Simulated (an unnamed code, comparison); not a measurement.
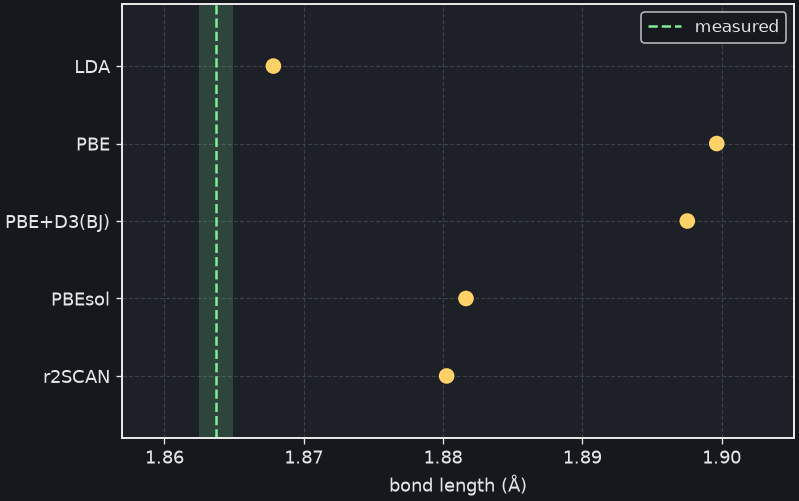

The figure shows the distance Br–F by several levels of theory beside the measured value for KBrF₆ (K[AsF6] type), space group R-3 (No. 148). The band shows the stated uncertainty of the measurement.

How it was computed, with the unnamed code: density functional and related methods for the ideal system with static nuclei, beside a published experiment.

measurement temperature 100 K.

The measurement: single-crystal XRD; grown from BrF5 solution.

Settings: LDA: 420 eV, k mesh 6×6×6, own relaxed cell; PBE: 420 eV, k mesh 6×6×6, own relaxed cell; PBE+D3(BJ): 420 eV, k mesh 6×6×6, own relaxed cell; PBEsol: 420 eV, k mesh 6×6×6, own relaxed cell; r2SCAN: 500 eV, k mesh 6×6×6, own relaxed cell.

**What is the measured value?**

The measured value is 1.8637 ± 0.0012 Å.

**Which level comes nearest, and how far is each from the measurement?**

Nearest: LDA. From nearest to farthest: LDA 1.868 (+0.2 %); r2SCAN 1.880 (+0.9 %); PBEsol 1.882 (+1.0 %); PBE+D3(BJ) 1.898 (+1.8 %); PBE 1.900 (+1.9 %) (values in Å).

Note: about the measurement and the calculation: same bond, the single Br–F distance of the BrF₆ octahedron; measured at 100 K, computed for static nuclei; runs made as convergence tests (coarser mesh, lower cutoff, thinner slab) are left out here.

Notes kept with the whole set of runs made for this paper; some concern runs or levels that aren't shown here:
- The PBE, cutoff lowered to 240 eV run 'relax cell and atoms' ended as not converged.
- The levels marked 'coarse k mesh' or 'cutoff lowered' are unconverged on purpose, to show what the saving costs.

Wall times with 8 atoms in the input, where recorded: PBE single point (2 runs), 2.7 to 4.9 s each on 1 to 4 threads; PBE cell relaxation (5 runs), 2.4 to 56 s each on 1 to 4 threads; PBE+D3(BJ) cell relaxation, 54 s on 4 threads; PBEsol cell relaxation, 59 s on 4 threads; LDA cell relaxation, 60 s on 4 threads; r2SCAN cell relaxation, 1.7 min on 4 threads. They ran on Arm Neoverse V2 or Intel Xeon 6975P-C (Granite Rapids). Each time covers all that its run computed. The hosts were shared, and the unnamed code was a development build.
